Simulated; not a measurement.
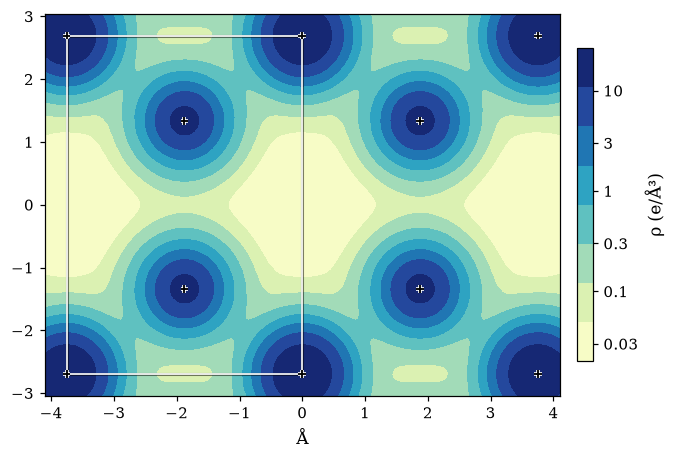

The valence pseudo-density on a plane through atoms (crosses mark nuclei in the plane).

Method: DFT, PBE, plane waves, PAW.

Candidates:
A. BaO, a = 3.32 Å, b = 3.32 Å, c = 3.22 Å, α = 90.00°, β = 90.00°, γ = 90.00°. Space group P4/mmm; started from the CsCl prototype, which need not be the ambient phase; changed on purpose from its base cell (uniaxial z strain -3.0%); computed pressure about 4 GPa in this cell.
B. AlN, a = 3.04 Å, b = 4.98 Å, c = 3.11 Å, α = 90.00°, β = 117.84°, γ = 90.00°. Space group P2₁; started from the wurtzite prototype, which need not be the ambient phase; changed on purpose from its base cell (shear xy strain -5.0%); computed pressure about 5 GPa in this cell.
C. CdF₂, a = 3.75 Å, b = 3.87 Å, c = 5.39 Å, α = 90.00°, β = 90.00°, γ = 90.00°. Space group Immm; started from the fluorite prototype, which need not be the ambient phase; changed on purpose from its base cell (shear xy strain -3.0%); computed pressure about 6 GPa in this cell.

Which system is this?

Answer. Candidate C: CdF₂ on the (010) plane of the conventional cell, which holds Cd and F. Cd–F (2.32 Å): the density is about 0.33 e/Å³ at the midpoint.

Time and hardware: 3 timed runs behind this (PBE single point; inputs of 2 to 4 atoms) took 1.4 to 17 s of wall time each, on 2 to 4 threads of Arm Neoverse N1. Launch command of the longest: `dft run input.yaml --threads 2 --pin off --max-ram 2211MiB --backend cpu --events-out ev --progress --plain --runs-dir out`. The hosts were shared, and the program was a development build.
